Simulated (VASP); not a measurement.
# Geometry relaxation, with input and output: C

The run: geometry relaxation of C (2 atoms in the cell). Method and program: DFT, plane waves, PAW, settings varied from a PBE run (VASP 6.6.1).

The structure was built on a prototype by a generator.

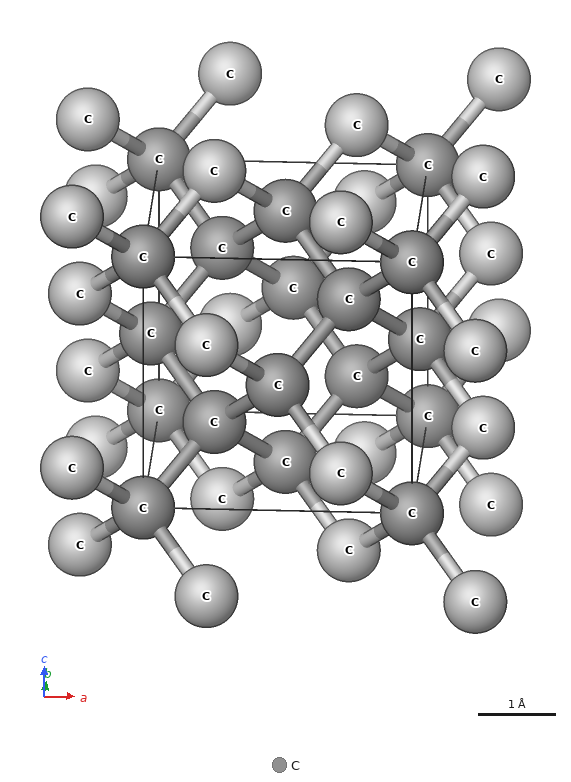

*The starting structure (ball-and-stick view of the cell 4 times as large as that of the calculation, set on its symmetry axes, seen at an oblique angle; neighbours outside the cell are drawn fainter).*

Near neighbours in the crystal (not all of them lie inside the picture): C has 4 C at 1.52 Å.

### Key numbers

- outcome: converged
- space group (tolerance 0.01 Å): Fd-3m (227)
- electrons treated: 8
- free energy: −18.1884 eV
- Fermi energy: 10.139 eV
- pressure: −0.30 GPa
- final volume: 11.40 Å³
- largest force (length of the vector) at the end: under 0.001 eV/Å
- final cell: a = 2.526 Å, b = 2.526 Å, c = 2.526 Å, α = 60.00°, β = 60.00°, γ = 60.00°
- hardware: 1 CPU thread, shared host
- wall time: 28 s
- peak memory: 0.13 GiB

Settings noted for this run: LREAL = Auto; EDIFFG = -0.02; NELM = 76. The volume changed by more than 5 % on the plane waves of the start, so the result carries a basis error; a second relaxation from the end is advised.

### INCAR
```
ENCUT = 600.000000
SIGMA = 0.020000
EDIFF = 1.00e-07
GGA = PE
PREC = Accurate
IBRION = 2
ISIF = 3
ISMEAR = -1
NBANDS = 11
NSW = 40
LASPH = .TRUE.
LCHARG = .FALSE.
LWAVE = .FALSE.
LREAL = Auto
EDIFFG = -0.02
NELM = 76
```

### KPOINTS
```
KPOINTS created by Atomic Simulation Environment
0
Gamma
12 12 12
0 0 0
```

### POSCAR
```
C
 1.0000000000000000
     0.0000000000000000    1.7551448183000000    1.7551448183000000
     1.7551448183000000    0.0000000000000000    1.7551448183000000
     1.7551448183000000    1.7551448183000000    0.0000000000000000
 C
   2
Cartesian
  0.0000000000000000  0.0000000000000000  0.0000000000000000
  0.8775724091500000  0.8775724091500000  0.8775724091500000
```

Launch command:
```bash
mpirun -np 1 vasp_std
```

### OSZICAR
```
N       E                     dE             d eps       ncg     rms          rms(c)
DAV:   1     0.371744746211E+01    0.37174E+01   -0.52834E+03  1624   0.804E+02
DAV:   2    -0.184386627874E+02   -0.22156E+02   -0.21385E+02  2115   0.137E+02
DAV:   3    -0.188786805985E+02   -0.44002E+00   -0.43893E+00  1863   0.151E+01
DAV:   4    -0.188794026732E+02   -0.72207E-03   -0.72206E-03  1709   0.749E-01
DAV:   5    -0.188794034923E+02   -0.81913E-06   -0.81908E-06  1796   0.240E-02    0.588E+00
DAV:   6    -0.183284753413E+02    0.55093E+00   -0.28724E-01  1620   0.382E+00    0.351E+00
DAV:   7    -0.181432721205E+02    0.18520E+00   -0.34697E-01  1704   0.425E+00    0.828E-01
DAV:   8    -0.181452148233E+02   -0.19427E-02   -0.95885E-03  1668   0.745E-01    0.451E-02
DAV:   9    -0.181452500124E+02   -0.35189E-04   -0.61314E-05  1870   0.635E-02    0.252E-02
DAV:  10    -0.181452707124E+02   -0.20700E-04   -0.14857E-05  1698   0.346E-02    0.532E-03
DAV:  11    -0.181452708048E+02   -0.92437E-07   -0.25144E-07  1952   0.462E-03
   1 F= -.18145271E+02 E0= -.18145271E+02  d E =-.181453E+02
       N       E                     dE             d eps       ncg     rms          rms(c)
DAV:   1    -0.181853372766E+02   -0.40067E-01   -0.36907E+00  1596   0.151E+01    0.175E+00
DAV:   2    -0.181414707402E+02    0.43867E-01   -0.44394E-02  1644   0.164E+00    0.990E-01
DAV:   3    -0.181230262785E+02    0.18444E-01   -0.28172E-02  1647   0.115E+00    0.123E-01
DAV:   4    -0.181230100196E+02    0.16259E-04   -0.46973E-04  1701   0.185E-01    0.101E-01
DAV:   5    -0.181229474325E+02    0.62587E-04   -0.21100E-05  1613   0.455E-02    0.117E-02
DAV:   6    -0.181229454640E+02    0.19685E-05   -0.87966E-07  1749   0.986E-03    0.580E-03
DAV:   7    -0.181229451151E+02    0.34891E-06   -0.76829E-08  1134   0.252E-03    0.974E-04
DAV:   8    -0.181229450842E+02    0.30902E-07   -0.10677E-08   819   0.104E-03
   2 F= -.18122945E+02 E0= -.18122945E+02  d E =0.223257E-01
       N       E                     dE             d eps       ncg     rms          rms(c)
DAV:   1    -0.182080868653E+02   -0.85142E-01   -0.11996E+00  1598   0.897E+00    0.995E-01
DAV:   2    -0.181942896326E+02    0.13797E-01   -0.15465E-02  1659   0.990E-01    0.564E-01
DAV:   3    -0.181884180493E+02    0.58716E-02   -0.90560E-03  1638   0.653E-01    0.810E-02
DAV:   4    -0.181884135368E+02    0.45125E-05   -0.13592E-04  1713   0.101E-01    0.643E-02
DAV:   5    -0.181883978302E+02    0.15707E-04   -0.65031E-06  1607   0.258E-02    0.551E-03
DAV:   6    -0.181883983023E+02   -0.47211E-06   -0.16710E-07  1713   0.402E-03    0.259E-03
DAV:   7    -0.181883982992E+02    0.30630E-08   -0.16936E-08   810   0.117E-03
   3 F= -.18188398E+02 E0= -.18188398E+02  d E =-.431275E-01
```

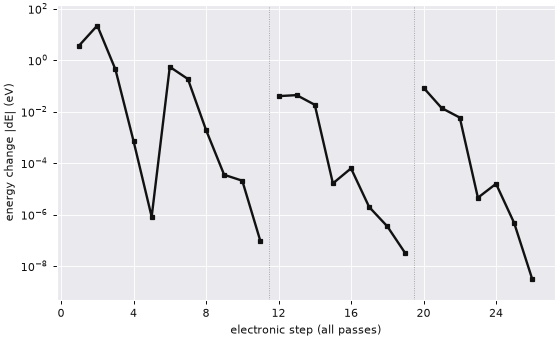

*Convergence of the self-consistent field: energy change |dE| against the electronic step. Each stretch between dotted lines is the SCF of one geometry step of a relaxation.*

The 3 ionic steps take 7 to 11 electronic steps each. The density is held fixed in the first few steps, and dE rises again when its update begins.

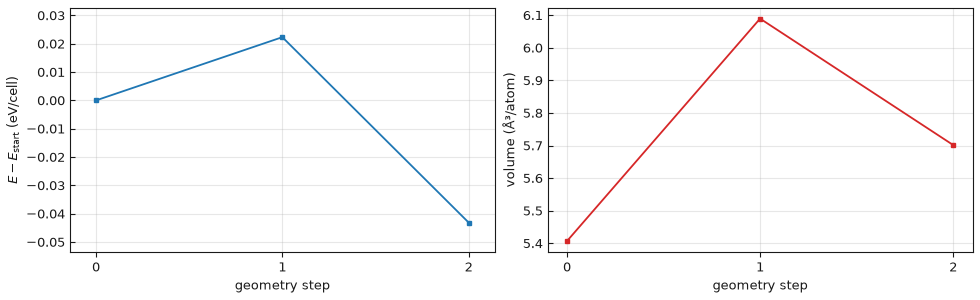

*Progress of the relaxation, step by step (steps are counted from 0).*

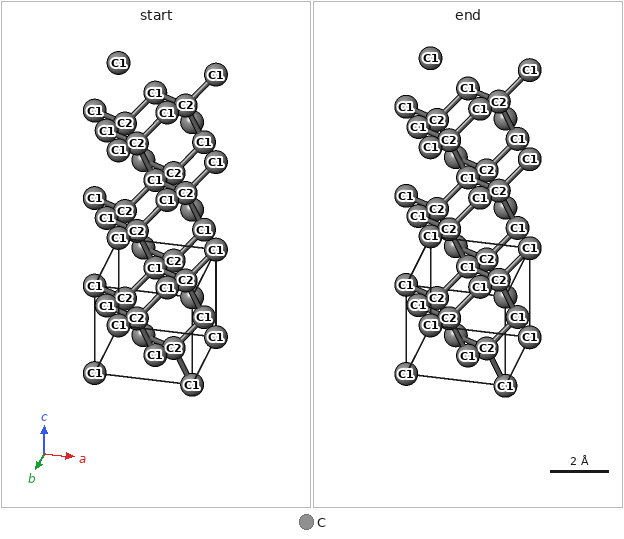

*Before (left) and after (right) the relaxation, at one scale (ball-and-stick view of the cell 4 times as large as that of the calculation, set on its symmetry axes, repeated 1 × 1 × 3, seen at an oblique angle).*

The energy falls by 43.1 meV per cell of the calculation in 2 geometry steps. All forces vanish by symmetry, so only the cell relaxes. The atoms keep their places relative to the cell (all moves are under 0.005 Å). The volume changes by +5.5 %, with a = b = c 3.510 → 3.573 Å (+1.8 %). Among the contacts that change: C1–C2 1.520 → 1.547 Å. The space group stays Fd-3m (No. 227). (Atoms are counted from 1 in the order of the input.)

### Parts of OUTCAR
```
k-points           NKPTS =     72   k-points in BZ     NKDIM =     72   number of bands    NBANDS=     11

   NELECT =       8.0000    total number of electrons

   dimension x,y,z NGX =    20 NGY =   20 NGZ =   20
   dimension x,y,z NGXF=    40 NGYF=   40 NGZF=   40

  energy-cutoff  :      600.00
  volume of cell :       11.40
      direct lattice vectors                 reciprocal lattice vectors
    -0.000000000  1.786484137  1.786484137    -0.279879339  0.279879339  0.279879339
     1.786484137  0.000000000  1.786484137     0.279879339 -0.279879339  0.279879339
     1.786484137  1.786484137 -0.000000000     0.279879339  0.279879339 -0.279879339

 k-points in reciprocal lattice and weights: KPOINTS created by Atomic Simulation Env
   0.00000000  0.00000000  0.00000000       0.001
   0.08333333  0.00000000  0.00000000       0.005
   0.16666667  0.00000000  0.00000000       0.005
   0.25000000  0.00000000  0.00000000       0.005
   0.33333333  0.00000000  0.00000000       0.005
   0.41666667  0.00000000  0.00000000       0.005
   0.50000000  0.00000000  0.00000000       0.002
   0.08333333  0.08333333  0.00000000       0.003
   0.16666667  0.08333333  0.00000000       0.014
   0.25000000  0.08333333  0.00000000       0.014
   0.33333333  0.08333333  0.00000000       0.014
   0.41666667  0.08333333  0.00000000       0.014
   0.50000000  0.08333333  0.00000000       0.014
  -0.41666667  0.08333333  0.00000000       0.014
  -0.33333333  0.08333333  0.00000000       0.014
  -0.25000000  0.08333333  0.00000000       0.014
  -0.16666667  0.08333333  0.00000000       0.014
  -0.08333333  0.08333333  0.00000000       0.007
   0.16666667  0.16666667  0.00000000       0.003
   0.25000000  0.16666667  0.00000000       0.014
   0.33333333  0.16666667  0.00000000       0.014
   0.41666667  0.16666667  0.00000000       0.014
   0.50000000  0.16666667  0.00000000       0.014
  -0.41666667  0.16666667  0.00000000       0.014
  -0.33333333  0.16666667  0.00000000       0.014
  -0.25000000  0.16666667  0.00000000       0.014
  -0.16666667  0.16666667  0.00000000       0.007
   0.25000000  0.25000000  0.00000000       0.003
   0.33333333  0.25000000  0.00000000       0.014
   0.41666667  0.25000000  0.00000000       0.014
   0.50000000  0.25000000  0.00000000       0.014
  -0.41666667  0.25000000  0.00000000       0.014
  -0.33333333  0.25000000  0.00000000       0.014
  -0.25000000  0.25000000  0.00000000       0.007
   0.33333333  0.33333333  0.00000000       0.003
   0.41666667  0.33333333  0.00000000       0.014
   0.50000000  0.33333333  0.00000000       0.014
  -0.41666667  0.33333333  0.00000000       0.014
  -0.33333333  0.33333333  0.00000000       0.007
   0.41666667  0.41666667  0.00000000       0.003
   0.50000000  0.41666667  0.00000000       0.014
  -0.41666667  0.41666667  0.00000000       0.007
   0.50000000  0.50000000  0.00000000       0.002
   0.25000000  0.16666667  0.08333333       0.014
   0.33333333  0.16666667  0.08333333       0.028
   0.41666667  0.16666667  0.08333333       0.028
   0.50000000  0.16666667  0.08333333       0.028
  -0.41666667  0.16666667  0.08333333       0.014
   0.33333333  0.25000000  0.08333333       0.014
   0.41666667  0.25000000  0.08333333       0.028
   0.50000000  0.25000000  0.08333333       0.028
  -0.41666667  0.25000000  0.08333333       0.028
  -0.33333333  0.25000000  0.08333333       0.028
  -0.25000000  0.25000000  0.08333333       0.028
  -0.16666667  0.25000000  0.08333333       0.014
   0.41666667  0.33333333  0.08333333       0.014
   0.50000000  0.33333333  0.08333333       0.028
  -0.41666667  0.33333333  0.08333333       0.028
  -0.33333333  0.33333333  0.08333333       0.028
  -0.25000000  0.33333333  0.08333333       0.014
   0.50000000  0.41666667  0.08333333       0.014
  -0.41666667  0.41666667  0.08333333       0.028
  -0.33333333  0.41666667  0.08333333       0.014
  -0.41666667  0.50000000  0.08333333       0.007
   0.50000000  0.33333333  0.16666667       0.014
  -0.41666667  0.33333333  0.16666667       0.028
  -0.33333333  0.33333333  0.16666667       0.014
  -0.41666667  0.41666667  0.16666667       0.014
  -0.33333333  0.41666667  0.16666667       0.028
  -0.25000000  0.41666667  0.16666667       0.014
  -0.33333333  0.50000000  0.16666667       0.007
  -0.25000000  0.50000000  0.25000000       0.003

 E-fermi :  10.1395

 k-point     1 :       0.0000    0.0000    0.0000
  band No.  band energies     occupation
      1     -11.7533      2.00000
      2       9.6533      2.00000
      3       9.6533      2.00000
      4       9.6533      2.00000
      5      15.2290      0.00000
      6      15.2290      0.00000
      7      15.2291      0.00000
      8      22.8651      0.00000
      9      28.8816      0.00000
     10      36.1316      0.00000
     11      36.1316      0.00000

 k-point     2 :       0.0833    0.0000    0.0000
  band No.  band energies     occupation
      1     -11.5616      2.00000
      2       8.4325      2.00000
      3       9.3327      2.00000
      4       9.3327      2.00000
      5      15.6494      0.00000
      6      15.6494      0.00000
      7      15.9374      0.00000
      8      23.0337      0.00000
      9      29.2011      0.00000
     10      34.0159      0.00000
     11      34.0159      0.00000

 k-point     3 :       0.1667    0.0000    0.0000
  band No.  band energies     occupation
      1     -10.9892      2.00000
      2       5.9117      2.00000
      3       8.6358      2.00000
      4       8.6358      2.00000
      5      16.5635      0.00000
      6      16.5635      0.00000
      7      17.0133      0.00000
      8      23.5197      0.00000
      9      29.8694      0.00000
     10      32.4258      0.00000
     11      32.4258      0.00000

 k-point     4 :       0.2500    0.0000    0.0000
  band No.  band energies     occupation
      1     -10.0444      2.00000
      2       3.0870      2.00000
      3       7.9167      2.00000
      4       7.9167      2.00000
      5      17.4175      0.00000
      6      17.4175      0.00000
      7      17.7497      0.00000
      8      24.2030      0.00000
      9      30.2957      0.00000
     10      32.0083      0.00000
     11      32.0083      0.00000

 k-point     5 :       0.3333    0.0000    0.0000
  band No.  band energies     occupation
      1      -8.7491      2.00000
      2       0.3185      2.00000
      3       7.3457      2.00000
      4       7.3457      2.00000
      5      17.9052      0.00000
      6      17.9052      0.00000
      7      18.1621      0.00000
      8      24.8362      0.00000
      9      30.5285      0.00000
     10      32.8307      0.00000
     11      32.8307      0.00000

 [... the levels of 66 k-points are left out ...]

 k-point    72 :      -0.2500    0.5000    0.2500
  band No.  band energies     occupation
      1      -2.2911      2.00000
      2      -2.2911      2.00000
      3       1.3760      2.00000
      4       1.3760      2.00000
      5      20.2518      0.00000
      6      20.2518      0.00000
      7      21.9028      0.00000
      8      21.9028      0.00000
      9      30.8953      0.00000
     10      30.8953      0.00000
     11      39.9887      0.00000

  Total       -0.0216062     -0.0216062     -0.0216062     -0.0000000     -0.0000000      0.0000000
  in kB       -3.0357123     -3.0357123     -3.0357123     -0.0000000     -0.0000000      0.0000000
  external PRESSURE =      -3.0357123 kB  Pullay stress =       0.0000000 kB

 POSITION                                       TOTAL-FORCE (eV/Angst)
 -----------------------------------------------------------------------------------
      0.00000      0.00000     -0.00000         0.000000      0.000000      0.000000
      0.89324      0.89324      0.89324        -0.000000     -0.000000     -0.000000
 -----------------------------------------------------------------------------------
    total drift:                                0.000000      0.000000      0.000000

  FREE ENERGIE OF THE ION-ELECTRON SYSTEM (eV)
  ---------------------------------------------------
  free  energy   TOTEN  =       -18.1883982992 eV

  energy  without entropy=      -18.1883982992  energy(sigma->0) =      -18.18839830
```

### CONTCAR
```
C
   1.00000000000000
    -0.0000000000000000    1.7864841372893339    1.7864841372893339
     1.7864841372893339    0.0000000000000000    1.7864841372893339
     1.7864841372893339    1.7864841372893339   -0.0000000000000000
  C
     2
Direct
     0.0000000000000000    0.0000000000000000    0.0000000000000000
     0.2500000000000000    0.2500000000000000    0.2500000000000000

  0.00000000E+00  0.00000000E+00  0.00000000E+00
  0.00000000E+00  0.00000000E+00  0.00000000E+00
```

### Trajectory as extended XYZ (Å, eV, eV/Å), 3 frames, from step=None to step=None
```
2
Lattice="0.0000 1.7551 1.7551 1.7551 0.0000 1.7551 1.7551 1.7551 0.0000" Properties=species:S:1:pos:R:3:forces:R:3 step=None energy=-18.14527
C     0.0000    0.0000    0.0000    0.0000   0.0000   0.0000
C     0.8776    0.8776    0.8776    0.0000   0.0000   0.0000
2
Lattice="-0.0000 1.8261 1.8261 1.8261 0.0000 1.8261 1.8261 1.8261 -0.0000" Properties=species:S:1:pos:R:3:forces:R:3 step=None energy=-18.12295
C     1.8261    1.8261    3.6522    0.0000   0.0000   0.0000
C     0.9131    0.9131    0.9131    0.0000   0.0000   0.0000
2
Lattice="-0.0000 1.7865 1.7865 1.7865 0.0000 1.7865 1.7865 1.7865 -0.0000" Properties=species:S:1:pos:R:3:forces:R:3 step=None energy=-18.18840
C     0.0000    0.0000    0.0000    0.0000   0.0000   0.0000
C     0.8932    0.8932    0.8932    0.0000   0.0000   0.0000
```

Hardware used: one MPI rank of Intel Xeon Platinum 8488C. The machine was shared with other jobs.
